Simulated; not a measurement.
**Band-structure calculation of Zr3S2**

- system: Zr3S2 (I-4m2, 5 atoms in the cell)
- method: DFT PBE, scalar-relativistic, plane waves, PAW, no spin polarisation

The structure was made by a generator, so it may or may not be a known phase.

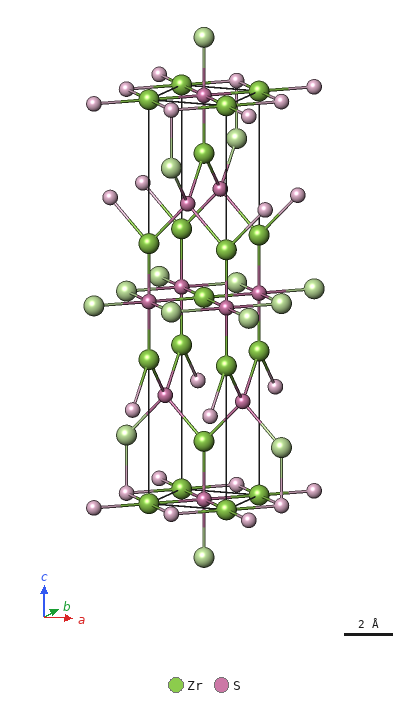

Figure 1. The structure as given in the input (ball-and-stick view of the cell 2 times as large as that of the calculation, set on its symmetry axes, seen slightly off an axis; neighbours outside the cell are drawn fainter).

### Key numbers

```csv
quantity,value
outcome,converged
space group (tolerance 0.01 Å),I-4m2 (119)
electrons treated,48
free energy,−14360.6665 eV
Fermi energy,11.866 eV
gap on the k-point mesh,none (metallic)
pressure,0.01 GPa
largest force (length of the vector),under 0.001 eV/Å
hardware,"1 thread of Intel Xeon @ 2.70GHz, 189 GiB of memory available, shared host"
wall time,4.3 min
peak memory,1.2 GiB
```

### Input
```yaml
crystal:
  lattice:
    - [-1.7701153141, 1.7701153141, 8.665314797]
    - [1.7701153141, -1.7701153141, 8.665314797]
    - [1.7701153141, 1.7701153141, -8.665314797]
  atoms:
    - { symbol: Zr, position: [0.6436179055, 0.6436179055, 0.0] }
    - { symbol: Zr, position: [0.3563820945, 0.3563820945, 0.0] }
    - { symbol: Zr, position: [0.0, 0.0, 0.0] }
    - { symbol: S, position: [0.75, 0.25, 0.5] }
    - { symbol: S, position: [0.5, 0.5, 0.0] }
basis:
  ecutwfc: 420
kpoints:
  mp_grid: { grid: [14, 14, 14] }
  band_path:
    path:
      - [[0.0, 0.0, 0.0], [0.0, 0.0, 0.5], [0.25, 0.25, 0.25], [0.0, 0.5, 0.0], [0.0, 0.0, 0.0], [0.5, 0.5, -0.5], [0.26043216, 0.73956784, -0.26043216]]
      - [[-0.26043216, 0.26043216, 0.26043216], [0.0, 0.0, 0.0]]
      - [[0.0, 0.0, 0.5], [-0.02086433, 0.02086433, 0.5]]
      - [[0.5, 0.5, -0.02086433], [0.5, 0.5, -0.5]]
    npoints: 14
hamiltonian:
  xc: pbe
scf:
  occupations: { method: gaussian, width: 0.1 }
  n_extra_bands: 12
output:
  forces: true
  stress: true
  eigenvalues: true
  populations: true
  dos: { projected: true, de: 0.02, nscf_kmesh: { grid: [17, 17, 17] } }
  bader: true
  write_density: true
  write_potential: true
  elf: true
  volumetric_format: npy
```

Launched with:
```bash
dft run input.yaml --threads 1 --pin off --max-ram 2560MiB --backend cpu --events-out ev --progress --plain --runs-dir out
```

### Output
```
basis.fft_grid_basis auto: the FFT boxes are laid along the combinations [[1, -1, 0], [0, 1, 0], [1, 0, 1]] of the cell's own vectors, 5.007, 9.020 and 3.540 Å long. The dense box has 36×64×24 points. Along the cell's own vectors, as sized, it would have 64×64×64, 4.74 times as many. Of the 8 symmetry operations that the crystal satisfies within crystal.symmetry.tolerance (time reversal apart; of a slab, those that keep its plane) the dense box along the cell's own vectors carries 8, and the one as laid loses 7 of those. basis.fft_grid_basis: typed keeps the cell's own vectors: state it where this run's energies or levels are differenced outside the engine with another run's, or held beside a run that keeps those vectors. Those combinations have planes normal to reciprocal vector 3, as the cell's own vectors have. Each planar average written beside output.write_density, output.write_potential has a row for each plane of the box: 24. The volumetric files lie along those combinations, not along the cell's own vectors: a cube or XSF file states them, and fields.json those of NumPy files.
scf.n_extra_bands = 12 over 24 filled bands (N_el = 48.0): the run solves 36 bands
Engine: dft, x86_64-unknown-linux-gnu
Pseudopotentials: kind: paw
Pseudopotential: Zr, paw, valence charge 12, recommended cutoff 420 eV (normal), Zr.paw
Pseudopotential: S, paw, valence charge 6, recommended cutoff 420 eV (normal), S.paw
Functional definition: PBE
  parameter kappa = 0.804
  parameter beta = 0.06672455060314922
  exchange = pbe_x(kappa = kappa, mu = beta*pi^2/3)
  correlation = pbe_c(beta = beta)
Crystal: 5 atoms, lattice volume = 108.604 Å³
Basis set: ecut = 420 eV, 2109 PW (Γ), FFT grids on a1−a2, a2, a1+a3, exchange–correlation on 72×128×48 points (8 copies of the dense FFT grid, shifted against one another)
Bands: 36, of which v1, the nominal top of the filled ones, is band 24 counted from 1 (23 counted from 0)
Symmetry: 8 space group operations
Space group: I-4m2 (ITA 119), of the structure as read, at distance tolerance 4.8e-5 Å
k-points: 244 of 2744 (time reversal used)
Non-local potential: Zr, projectors of the file, l = 0: 3, l = 1: 2, l = 2: 2, l = 3: 2
Non-local potential: S, projectors of the file, l = 0: 2, l = 1: 2, l = 2: 2
PAW form: soft (Blöchl's): semilocal exchange-correlation on the pseudo side does not see the compensation charge
PAW one-centre angular grid: Zr, 590 points (default); XC on 64 Gauss nodes
PAW one-centre angular grid: S, 110 points (default); XC on 64 Gauss nodes
Initial density: superposition of atomic densities (neutral atoms: chi_scale 0, normalization atom), corrected by the library's trained network
Initial wavefunctions: pseudopotential atomic-orbital guess
Functional: x = pbe(κ = 0.804, μ = 0.2195149727645171), c = pbe(β = 0.06672455060314922)
SCF iter   1: F=—  HF=-14360.680670 eV  |F-HF|=—  |Δ(HF+E_count)|=         —  Δρ=5.83e-3  dr2=1.07e-1  ethr=1.77e-3  ⟨swp⟩=5.8  Hψ=39024  notcnv=0  defer=16
preconditioner: auto → Kerker (q_TF=auto, 2.381 Å⁻¹)  [metal: Δε(μ)=0.005 eV  Ē_g=7.841 eV  σ=0.100 eV  W_gap=0.03  n_scr=22 (ndim 8)  ℏωp=17.5 eV  f_vac=0.000  D(μ)=3.10/eV (n_scr^D=22)]
SCF iter   2: F=—  HF=-14360.671067 eV  |F-HF|=—  |Δ(HF+E_count)|=   9.60e-3  Δρ=3.40e-3  dr2=4.71e-2  ethr=2.22e-4  ⟨swp⟩=1.0  Hψ=10736  notcnv=0  defer=20
SCF iter   3: F=—  HF=-14360.666646 eV  |F-HF|=—  |Δ(HF+E_count)|=   4.42e-3  Δρ=6.54e-4  dr2=1.04e-3  ethr=9.82e-5  ⟨swp⟩=2.1  Hψ=10070  notcnv=0  defer=20
SCF iter   4: F=—  HF=-14360.666474 eV  |F-HF|=—  |Δ(HF+E_count)|=   1.73e-4  Δρ=1.88e-4  dr2=2.62e-4  ethr=2.17e-6  ⟨swp⟩=2.1  Hψ=10494  notcnv=0  defer=20
SCF iter   5: F=—  HF=-14360.666438 eV  |F-HF|=—  |Δ(HF+E_count)|=   3.62e-5  Δρ=6.63e-5  dr2=1.57e-5  ethr=5.47e-7  ⟨swp⟩=2.0  Hψ=8872  notcnv=0  defer=20
SCF iter   6: F=—  HF=-14360.666478 eV  |F-HF|=—  |Δ(HF+E_count)|=   4.08e-5  Δρ=2.17e-5  dr2=7.76e-7  ethr=3.28e-8  ⟨swp⟩=2.0  Hψ=10342  notcnv=0  defer=27
SCF iter   7: F=-14360.666478 eV  HF=-14360.666478 eV  |F-HF|=2.64e-9  |Δ(HF+E_count)|=   8.78e-8  Δρ=5.75e-6  dr2=4.70e-8  ethr=2.08e-10  ⟨swp⟩=12.7  Hψ=60030  notcnv=0
SCF 1 converged in 7 iterations: F = -14360.666478 eV  dr2 = 4.70e-8
  greatest PAW one-centre occupation: 0.996 electrons in one spin orbital (limit 2), on the Zr atom at site 1 (counted from 0), in its partial waves of l = 0
```

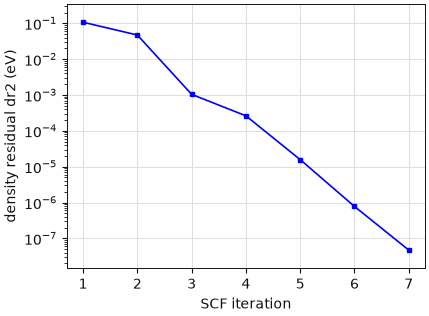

Figure 2. Convergence of the self-consistent field: density residual dr2 against the SCF iteration. The residual falls at every step.

```
NSCF: frozen V_eff on 130 k-points
NSCF: frozen V_eff on 405 k-points
SCF converged after 7 iterations
Free energy (F): -14360.666478 eV
Harris-Foulkes:  -14360.666478 eV  (|F-HF|=2.64e-9)
Internal energy: -14360.650606 eV  (E = F + TS)
E sigma→0 (E₀):  -14360.658542 eV
Entropy (-TS):   -0.015873 eV (-3.175 meV/atom)
Fermi energy:    11.865921 eV
--- Per-component energies (eV) ---
  E_band       = -347.987293
  E_kinetic    = 1217.907196
  E_local      = -2543.005485  (includes V_loc(G=0)·N_el)
  E_nonlocal   = 295.044961
  E_hartree    = 841.776271
  E_xc         = -681.522618
  E_vxc        = -750.930667  (∫ρ·V_xc dr)
  E_paw        = -10062.537766  (= ΣΔE_a)
  E_vpaw       = -250.556131  (= ΣTr[D̂ρ^β])
  E_aug_tail   = 0.000077  (compensation charges beyond the density's cutoff)
  E_ewald      = -3428.313242
  E_smearing   = -0.015873  (= −TS)
  E_closure    = 0.000000  (closes the sum)
  Σ components = -14360.666478   (vs F -14360.666478, Δ=0.00e0)
--- Forces (eV/Å), atoms counted from 1 ---
  atom   1  Zr    -0.00000000     0.00000000     0.00007222
  atom   2  Zr     0.00000000     0.00000000    -0.00007222
  atom   3  Zr    -0.00000000     0.00000000     0.00000000
  atom   4  S      0.00000000     0.00000000     0.00000000
  atom   5  S      0.00000000     0.00000000     0.00000000
  max |Σ_I F_I| component: 1.04e-17 eV/Å
--- Stress (GPa, compression-positive) ---
        0.009600       0.000000       0.000000
        0.000000       0.009600       0.000000
        0.000000       0.000000       0.007764
  P = ⅓ Tr σ = 0.0090 GPa (0.090 kbar)
--- Band table (eV; the first three rows and the last of 244) ---
  k-point 0: bands = ["-37.5586", "-37.5525", "-37.4480", "-15.7718", "-15.7447", "-15.6200", "-15.6200", "-15.4633", "-15.4633", "-15.4299", "-15.4299", "-15.2383", "-3.5960", "-1.9032", "5.4956", "6.8448", "7.9771", "7.9771", "8.5932", "8.5932", "9.0228", "9.0395", "10.4426", "10.6137", "11.9768", "12.3943", "12.3943", "12.6110", "13.0356", "13.9581", "13.9581", "14.5651", "14.6074", "15.5572", "15.7840", "16.0060"]
  k-point 1: bands = ["-37.5568", "-37.5512", "-37.4467", "-15.7891", "-15.7396", "-15.6323", "-15.6117", "-15.4754", "-15.4725", "-15.4451", "-15.4393", "-15.2352", "-3.4959", "-1.8681", "5.5236", "6.8490", "7.3359", "7.5873", "8.3531", "8.5350", "9.2559", "9.6101", "10.5481", "10.7059", "12.2962", "12.4172", "12.4821", "12.6555", "12.9790", "13.9059", "14.0269", "14.4326", "14.6037", "15.7678", "16.0033", "16.0881"]
  k-point 2: bands = ["-37.5520", "-37.5476", "-37.4428", "-15.8259", "-15.7258", "-15.6665", "-15.5994", "-15.5070", "-15.4988", "-15.4836", "-15.4641", "-15.2298", "-3.2433", "-1.7711", "5.5958", "6.2385", "6.8720", "7.0897", "7.9310", "8.4076", "9.6961", "10.3917", "10.8032", "11.0375", "12.1894", "12.5837", "12.5857", "12.9732", "13.1047", "13.6683", "13.8115", "14.5892", "14.6791", "15.7963", "15.9921", "16.6394"]
  k-point 243: bands = ["-37.5571", "-37.5541", "-37.4480", "-15.7909", "-15.7213", "-15.6205", "-15.6205", "-15.4598", "-15.4598", "-15.4328", "-15.4328", "-15.2430", "-3.5537", "-1.9736", "5.9565", "6.2941", "7.8744", "7.8744", "8.7788", "8.7788", "8.9935", "9.7757", "9.7854", "11.0153", "11.9786", "12.0047", "12.0047", "12.2835", "12.4472", "14.4537", "14.6096", "14.6096", "14.7215", "15.4602", "15.6261", "15.6261"]
--- Löwdin populations: 5 sites ---
  site symbol       q [e]
     0     Zr     11.6980
     1     Zr     11.6980
     2     Zr     11.8801
     3      S      6.2872
     4      S      5.9715
  spilling = 0.009693 (of n_electrons = 48.000000)
--- Bader charges: 5 sites ---
  site symbol  charge [e]  shift [e]
     0     Zr      1.0322     0.0007
     1     Zr      1.0322     0.0007
     2     Zr      1.0705     0.0010
     3      S     -1.3383     0.0008
     4      S     -1.7966     0.0015
  estimated error of the sums over rays = 9.0e-4 e
```

### File bader_charges.tsv
```
# site	symbol	x_ang	y_ang	z_ang	partial_charge_e	electrons	volume_ang3	relative_density_drop	shared_charge_e	partial_wave_shift_e
# quadrature_error_electrons = 9.0e-4
0	Zr	0.0000	0.0000	11.1543	1.03224	38.96776	21.69	-	1.03224	0.00066
1	Zr	0.0000	0.0000	6.1763	1.03223	38.96777	21.69	-	1.03223	0.00066
2	Zr	0.0000	0.0000	0.0000	1.07046	38.92954	18.84	-	1.07046	0.00102
3	S	0.0000	1.7701	4.3327	-1.33834	17.33834	25.96	-	-1.33834	0.00080
4	S	0.0000	0.0000	8.6653	-1.79659	17.79659	20.42	-	-1.79659	0.00154
```

### File populations.tsv
```
# site	symbol	l	j	q
# orbitals = lowdin
# n_electrons = 48.000000
# spilling = 0.009693
0	Zr	0_4S	-	1.969092
0	Zr	0_5S	-	0.668926
0	Zr	1_4P	-	5.988287
0	Zr	2_4D	-	3.071677
1	Zr	0_4S	-	1.969092
1	Zr	0_5S	-	0.668926
1	Zr	1_4P	-	5.988287
1	Zr	2_4D	-	3.071677
2	Zr	0_4S	-	1.958488
2	Zr	0_5S	-	0.604533
2	Zr	1_4P	-	5.987602
2	Zr	2_4D	-	3.329465
3	S	0_3S	-	1.663710
3	S	1_3P	-	4.623504
4	S	0_3S	-	1.526396
4	S	1_3P	-	4.445078
```

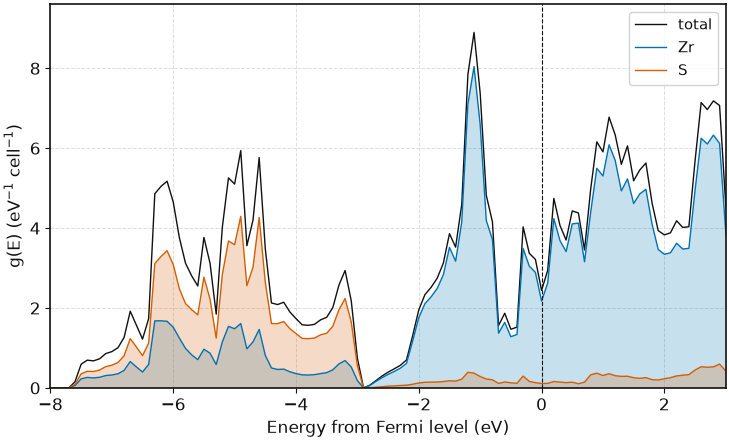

Figure 3. Density of states (projected on Löwdin-orthogonalised atomic shells), with energies from the Fermi level. There are states at the Fermi level: a metal at this level of theory.

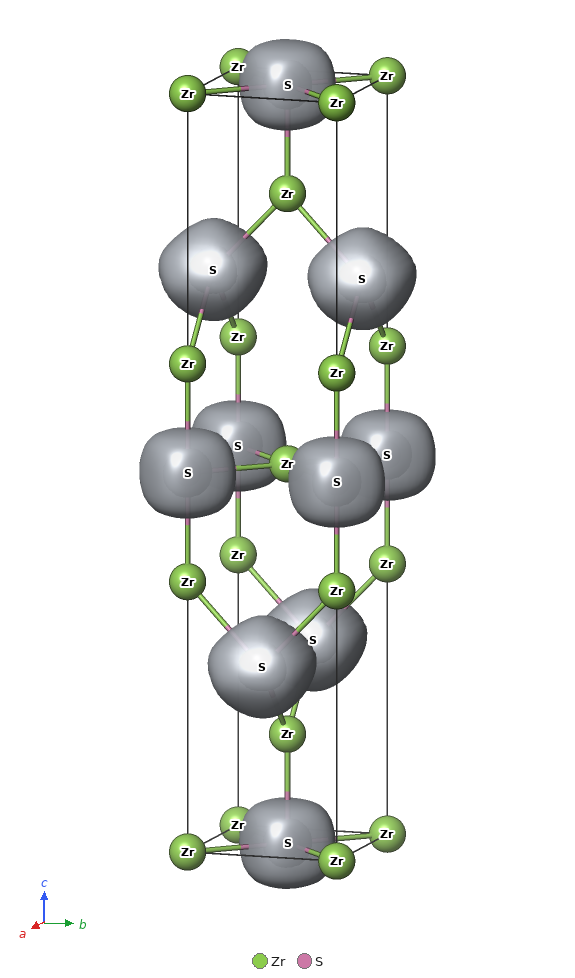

Figure 4. Isosurface of the electron localisation function at 0.7 (grey), seen slightly off an axis. Only the valence region is drawn (cores and ρ < 0.01 e/Å³ removed). Sticks mark near contacts. The outline is the cell set on symmetry axes. Values along some short contacts: Zr–S (2.49 Å): the ELF is about 0.30 at the midpoint (no shared pair; the contact is polar). Zr–S (2.56 Å): the ELF is about 0.35 at the midpoint; a polar contact without a shared pair, in a metal. The fields are those of the smooth PAW valence density.

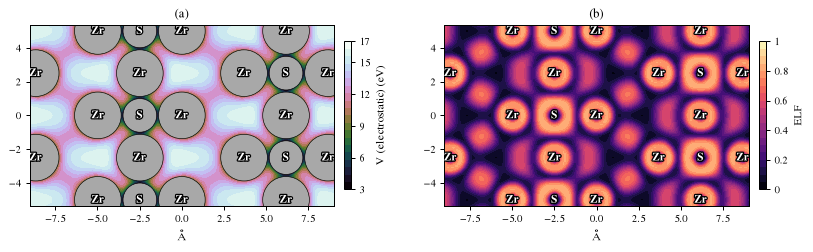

Figure 5. (a) electrostatic potential (local pseudopotential plus Hartree) felt by an electron; (b) electron localisation function on the (11̄0) plane of the conventional cell. Grey discs, where drawn, cover atomic cores. Zr–S (2.49 Å): the ELF is about 0.30 at the midpoint; a polar contact without a shared pair, in a metal. The strong features right at Zr lie inside the PAW spheres (semicore, d or f shells) and say nothing about bonding. Outside the cores the potential energy rises away from the atoms and is highest about 2.3 Å from the nearest atoms; outside the discs it spans about 13 eV, and its zero is arbitrary.
